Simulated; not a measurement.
System: MgO.

```
Mg O
1.0
     4.64287    0.00000    0.00000
     0.00000    0.00000   -4.64287
     0.00000    4.64287    0.00000
Mg O
4 4
Cartesian
  0.0000 0.0000 -2.3214
  2.3214 2.3214 -2.3214
  2.3214 0.0000 0.0000
  0.0000 2.3214 0.0000
  3.4821 1.1607 -3.4821
  1.1607 3.4821 -3.4821
  1.1607 1.1607 -1.1607
  3.4821 3.4821 -1.1607
```

Space group F-43m; a generated structure, not necessarily the stable one; computed pressure about −5 GPa in this cell.

Level of theory: Kohn-Sham DFT of a periodic cell, PBEsol, built-in PAW.

What will maps of the valence pseudo-density and electron localisation function show?

Mg–O (2.01 Å): the density is about 0.42 e/Å³ at the midpoint; the ELF peaks at about 0.85 in the valence shell of O, 0.7 Å from its nucleus, and is about 0.35 at the midpoint (a largely ionic contact).

Does the calculation give a band gap?

It is gapped, with a Kohn–Sham gap of 3.3 eV on the k-point mesh (the band edges may lie off the mesh, which would make the gap smaller).

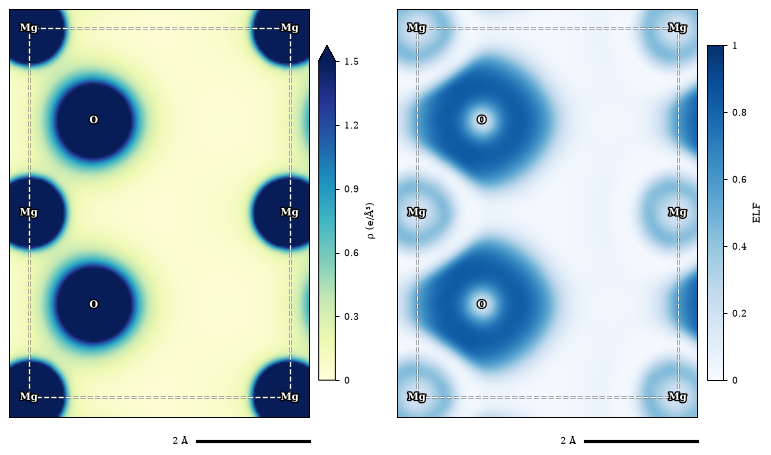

Computed valence pseudo-density and electron localisation function on the (110) plane of the conventional cell, in this order. 

In a PAW calculation such maps are meaningful between the atoms, not at the nuclei.

The PBEsol single point behind this (2 atoms in its input) needed 1.2 s (wall time) on 2 threads of Intel Xeon at 2.7 GHz, with a peak memory of 0.31 GiB. Launch command: `dft run input.yaml --threads 2 --pin off --max-ram 5632MiB --backend cpu --events-out ev --progress --plain --runs-dir out`. The host was shared, and the program was a development build.
